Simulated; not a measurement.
# What a change does: band-structure calculation on SiO$_{2}$

System: SiO$_{2}$ (3 atoms in the cell).
Method of run A: DFT HSE06, scalar-relativistic, plane waves, PAW, no spin polarisation.

The structure was made by a generator, so it may or may not be a known phase. Text and figures count atoms from 1; the logs count them from 0 in places.

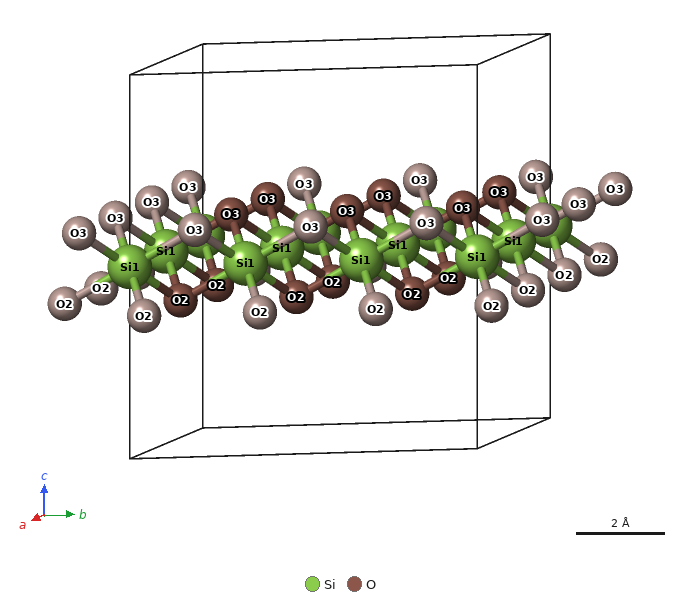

Fig. 1: The input geometry (ball-and-stick view of the 2 × 3 repeat of the cell, with the vacuum cut short, seen slightly off an axis; neighbours outside the cell are drawn fainter; atoms are numbered from 1 in the order of the input). Near neighbours in the crystal (not all of them lie inside the picture): Si has 6 O at 1.81 Å; O has 3 Si at 1.81 Å.

Input, run A:
```yaml
crystal:
  lattice:
    - [2.6982700048, 2.9e-09, 0.0]
    - [-1.3491350049, 2.3367703689, 0.0]
    - [0.0, 0.0, 27.86745128]
  atoms:
    - { symbol: Si, position: [0.0, 0.0, 0.3050153354] }
    - { symbol: O, position: [0.6666666667, 0.3333333333, 0.2721537611] }
    - { symbol: O, position: [0.3333333333, 0.6666666667, 0.3378769098] }
  periodic: [true, true, false]
basis:
  ecutwfc: 420
kpoints:
  mp_grid: { grid: [6, 6, 1] }
  band_path:
    path:
      - [0.0, 0.0, 0.0]
      - [0.5, 0.0, 0.0]
      - [0.33333333, 0.33333333, 0.0]
      - [0.0, 0.0, 0.0]
    npoints: 4
hamiltonian:
  xc: hse06
scf:
  occupations: { method: gaussian, width: 0.02 }
output:
  forces: true
  stress: true
  eigenvalues: true
  populations: true
  dos: { projected: true, de: 0.02 }
  bader: false
  write_density: true
  write_potential: true
  elf: true
  volumetric_format: npy
```

Launched with:
```bash
dft run input.yaml --threads 1 --pin off --max-ram 2560MiB --backend cpu --events-out ev --progress --plain --runs-dir out
```

Hardware: 1 thread of Intel Xeon (Sapphire Rapids), 192 GiB of memory available, shared host.

Output, shortened to warnings, some set-up lines, iterations and results (run A):
```
Warning: output.stress: scf.convergence.dr2_threshold = 1e-7 eV (the SCF's general default) is looser than the 3e-10 eV advised for a printed stress (1e-10 eV for each atom of the cell: 3). What an SCF threshold leaves in a stress goes as its square root, and in the free energy as the threshold itself, and one threshold admits the most on a small cell: of the crystals measured, under no hybrid …
Warning: output.stress: scf.exx.energy_threshold = 1e-6 eV is looser than the 3e-8 eV advised for a stress under a hybrid functional (1e-8 eV for each atom of the cell: 3). Every SCF of the exchange loop can meet its threshold on dr2 while the loop round them stops early: no threshold on dr2 bounds what that leaves in the stress. Set scf.exx.energy_threshold to 3e-8 eV or tighter. The threshold …
Basis set: ecut = 420 eV, 3471 PW (Γ), exchange–correlation on 40×40×384 points (8 copies of the dense FFT grid, shifted against one another)
Symmetry: 12 space group operations
k-points: 7 of 36
Initial density: superposition of atomic densities (neutral atoms: chi_scale 0, normalization atom), corrected by the library's trained network
[...]
SCF iter   1: F=—  HF=-1773.152844 eV  |F-HF|=—  |Δ(HF+E_count)|=         —  Δρ=1.46e-3  dr2=3.88e-3  ethr=1.77e-3  ⟨swp⟩=2.0  Hψ=732  notcnv=0
SCF iter   2: F=-1773.152796 eV  HF=-1773.152341 eV  |F-HF|=4.55e-4  |Δ(HF+E_count)|=   5.04e-4  Δρ=6.65e-4  dr2=3.18e-4  ethr=1.90e-6  ⟨swp⟩=3.0  Hψ=444  notcnv=0  defer=10
SCF 1 stopped early in 2 iterations: F = -1773.152796 eV  dr2 = 3.18e-4
SCF iter   1: F=—  HF=-1773.435095 eV  |F-HF|=—  |Δ(HF+E_count)|=         —  Δρ=3.27e-3  dr2=1.57e-2  ethr=1.98e-5  ⟨swp⟩=13.7  Hψ=510  notcnv=0
SCF iter   2: F=—  HF=-1773.429494 eV  |F-HF|=—  |Δ(HF+E_count)|=   5.60e-3  Δρ=1.77e-3  dr2=2.13e-3  ethr=1.98e-5  ⟨swp⟩=6.0  Hψ=310  notcnv=0  defer=9
[... 5 lines ...]
SCF iter   1: F=—  HF=-1773.434036 eV  |F-HF|=—  |Δ(HF+E_count)|=         —  Δρ=2.11e-5  dr2=2.56e-7  ethr=2.91e-7  ⟨swp⟩=11.6  Hψ=342  notcnv=0
SCF iter   2: F=—  HF=-1773.434036 eV  |F-HF|=—  |Δ(HF+E_count)|=   9.53e-8  Δρ=8.26e-6  dr2=5.02e-8  ethr=1.43e-9  ⟨swp⟩=5.6  Hψ=282  notcnv=0  defer=6
SCF iter   3: F=—  HF=-1773.434037 eV  |F-HF|=—  |Δ(HF+E_count)|=   1.50e-7  Δρ=4.22e-6  dr2=9.89e-9  ethr=2.55e-10  ⟨swp⟩=5.0  Hψ=277  notcnv=0  defer=15
SCF iter   4: F=-1773.434037 eV  HF=-1773.434037 eV  |F-HF|=4.47e-10  |Δ(HF+E_count)|=   1.54e-9  Δρ=1.24e-6  dr2=9.67e-10  ethr=5.98e-11  ⟨swp⟩=4.1  Hψ=212  notcnv=0  …
SCF 3 converged in 4 iterations: F = -1773.434037 eV  dr2 = 9.67e-10
  Residual-converged pass: ⟨swp⟩=6.0  Hψ=310  notcnv=0  max |occ|·‖R‖ = 5.2e-7 eV (tolerance 5.4e-7 eV)  dr2=9.03e-10  dr2_onsite=1.81e-10  max |Δocc| = 0.0e0
hybrid outer 2: dexx = +1.461e-7 eV, tail = 5.29e-9 eV, Δε = 1.69e-3 eV (about 4.47e-5 eV left of the loop's levels), ΔF = 2.26e-3 eV/Å (tail 2.61e-4)
NSCF: frozen V_eff on 13 k-points
hybrid SCF converged: 2 outer / 10 inner (+2 warm-up), last move |dexx| = 1.46e-7 eV, tail = 5.29e-9 eV
Stability not checked: this state was not tested for a lower state beside it, because the functional holds exact exchange (a hybrid, or Hartree-Fock), whose exchange loop this test does not read (fock_operator; see scf.lower_state_search)
Free energy (F): -1773.434037 eV
Frozen-core exchange: fock
Harris-Foulkes:  -1773.434037 eV  (|F-HF|=4.47e-10)
Internal energy: -1773.434037 eV  (E = F + TS)
E sigma→0 (E₀):  -1773.434037 eV
Fermi energy:    -6.044884 eV
--- Per-component energies (eV) ---
  E_band       = -283.201986
  E_kinetic    = 405.655013
  E_local      = -22395.519207  (includes V_loc(G=0)·N_el)
  E_nonlocal   = 114.577039
  E_hartree    = 10968.231982
  E_xc         = -165.454053
  E_vxc        = -190.993903  (∫ρ·V_xc dr)
  E_exx        = -45.814563  (= α·E_x^exact, valence–valence)
  E_paw        = -824.445128  (= ΣΔE_a)
  E_vpaw       = -61.761764  (= ΣTr[D̂ρ^β])
  E_aug_tail   = 0.004998  (compensation charges beyond the density's cutoff)
  E_ewald      = 10169.442328
  E_core_change = -0.112436  (= ΣΔE_core)
  E_smearing   = -0.000000  (= −TS)
  E_closure    = -0.000009  (closes the sum)
  Σ components = -1773.434037   (vs F -1773.434037, Δ=2.27e-13)
--- Forces (eV/Å), atoms counted from 1 ---
  atom   1  Si     0.00000000     0.00000000     0.00000000
  atom   2  O     -0.00000000     0.00000000     0.72361881
  atom   3  O      0.00000000    -0.00000000    -0.72361881
  max |Σ_I F_I| component: 2.78e-17 eV/Å
--- 2D stress c σ (N/m, compression-positive) ---
       -4.755112       0.000000       0.000000
        0.000000      -4.755112       0.000000
        0.000000       0.000000       0.000000
  P = ½ c Tr σ = -4.7551 N/m
  the weakly bound empty levels are not read free of the cell's end (exact_exchange)
--- Löwdin populations: 3 sites ---
  site symbol       q [e]
     0     Si      2.3092
     1      O      6.7293
     2      O      6.7293
  spilling = 0.014510 (of n_electrons = 16.000000)
```

For run B the input was changed thus:
```diff
-  mp_grid: { grid: [6, 6, 1] }
+  mp_grid: { grid: [12, 12, 1] }
-    npoints: 4
+    npoints: 14
-  xc: hse06
+  xc: pbe
+  n_extra_bands: 7
-  dos: { projected: true, de: 0.02 }
-  bader: false
+  dos: { projected: true, de: 0.02, nscf_kmesh: { grid: [18, 18, 1] } }
+  bader: true
```

How does run B compare with run A?

The total energies belong to different methods, so their difference says nothing on which is more stable or more accurate. The gap on the mesh goes from 8.56 to 6.60 eV. The largest force goes from 0.724 to 0.000 eV/Å. The functional changes from HSE06 to PBE. The SCF takes 6 iterations against 12. The irreducible k-points go from 7 to 19. On the same kind of shared host run B took about 0.18 times as long.

Output, shortened to warnings, some set-up lines, iterations and results (run B):
```
WARN: The output density's exchange-correlation potential varies sharply where the density is thin. Do not read a vacuum level from v_tot or v_xc, or from such a field of the output density. On a cell that repeats whose density bears no net charge and no dipole along the vacuum's axis use v_es (v_loc + v_h of the components); under efield.dipole_correction with no amplitude use v_es + v_field, …
Basis set: ecut = 420 eV, 3471 PW (Γ), exchange–correlation on 40×40×384 points (8 copies of the dense FFT grid, shifted against one another)
Symmetry: 12 space group operations
k-points: 19 of 144
Initial density: superposition of atomic densities (neutral atoms: chi_scale 0, normalization atom), corrected by the library's trained network
[...]
SCF iter   1: F=—  HF=-1773.148164 eV  |F-HF|=—  |Δ(HF+E_count)|=         —  Δρ=1.42e-3  dr2=3.69e-3  ethr=1.77e-3  ⟨swp⟩=14.6  Hψ=3412  notcnv=0  defer=2
SCF iter   2: F=—  HF=-1773.148179 eV  |F-HF|=—  |Δ(HF+E_count)|=   1.50e-5  Δρ=5.95e-4  dr2=2.30e-4  ethr=2.30e-5  ⟨swp⟩=4.5  Hψ=1047  notcnv=0  defer=29
SCF iter   3: F=—  HF=-1773.148518 eV  |F-HF|=—  |Δ(HF+E_count)|=   3.39e-4  Δρ=2.51e-4  dr2=4.79e-5  ethr=1.44e-6  ⟨swp⟩=4.0  Hψ=655  notcnv=0  defer=29
SCF iter   4: F=—  HF=-1773.148716 eV  |F-HF|=—  |Δ(HF+E_count)|=   1.98e-4  Δρ=8.69e-5  dr2=1.07e-5  ethr=2.99e-7  ⟨swp⟩=5.9  Hψ=863  notcnv=0  defer=29
SCF iter   5: F=—  HF=-1773.148713 eV  |F-HF|=—  |Δ(HF+E_count)|=   2.15e-6  Δρ=1.47e-5  dr2=1.82e-7  ethr=6.69e-8  ⟨swp⟩=3.3  Hψ=588  notcnv=0  defer=29
SCF iter   6: F=-1773.148714 eV  HF=-1773.148714 eV  |F-HF|=5.06e-8  |Δ(HF+E_count)|=   6.34e-7  Δρ=7.51e-6  dr2=6.46e-8  ethr=6.25e-10  ⟨swp⟩=28.5  Hψ=3728  notcnv=0
SCF 1 converged in 6 iterations: F = -1773.148714 eV  dr2 = 6.46e-8
NSCF: frozen V_eff on 43 k-points
NSCF: frozen V_eff on 37 k-points
WARN: The output density's exchange-correlation potential varies sharply where the density is thin. Do not read a vacuum level from v_tot or v_xc, or from such a field of the output density. On a cell that repeats whose density bears no net charge and no dipole along the vacuum's axis use v_es …
SCF converged after 6 iterations
Free energy (F): -1773.148714 eV
Harris-Foulkes:  -1773.148714 eV  (|F-HF|=5.06e-8)
Internal energy: -1773.148714 eV  (E = F + TS)
E sigma→0 (E₀):  -1773.148714 eV
Fermi energy:    -5.671281 eV
--- Per-component energies (eV) ---
  E_band       = -254.065030
  E_kinetic    = 403.953109
[...]
```

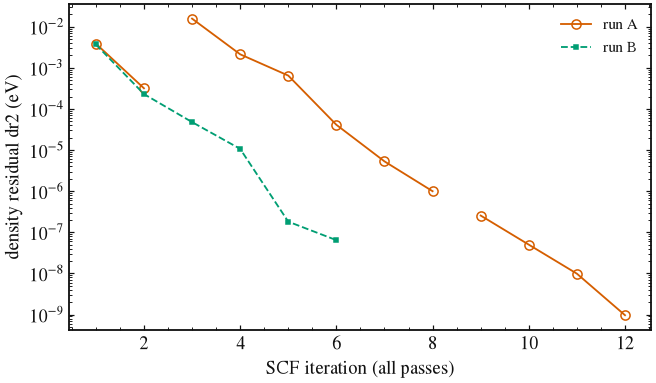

Fig. 2: Convergence of the two runs: density residual dr2 against the SCF iteration. A break in a curve parts two SCF passes. Run A takes 12 iterations in all, and run B takes 6.

The two runs side by side:

```csv
quantity,run A,run B
outcome,converged,converged
free energy per atom (eV),−591.1447,−591.0496
gap on the mesh (eV),8.56,6.60
largest force (eV/Å),0.724,0.000
SCF iterations,12,6
irreducible k-points,7,19
plane waves at Γ,3471,3471
wall time (shared host),2.7 min,30 s
```

For run A: Warnings: the exchange loop's threshold is looser than advised for the stress; the SCF threshold is looser than advised for the printed stress. For run B: Warnings: the exchange-correlation potential is rough where the density is thin.
